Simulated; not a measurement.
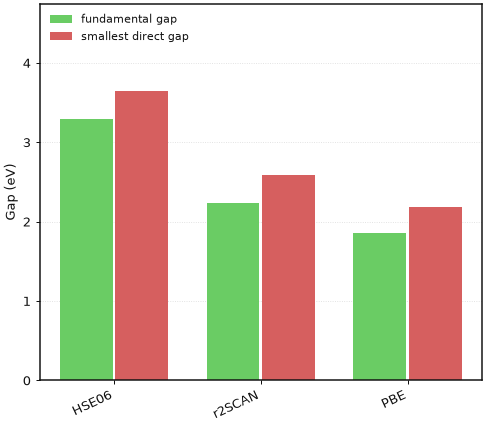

Gaps of SrTiO₃, space group Cmmm (No. 65), 5 atoms in the cell, cubic perovskite type, shear (xy) strain +1.0%, at several levels of theory on one cell (plane waves and PAW; edges over the mesh and the special points).

How does the gap depend on the level, and does its kind change?

Answer. In rising order: PBE 1.86 eV, r2SCAN 2.24 eV and HSE06 3.30 eV. It is indirect at every level.

Time and hardware: 3 timed runs behind this (inputs of 5 atoms) needed 5.1 to 74 s of wall time each, on 2 threads (processor not recorded). The program was a development build.
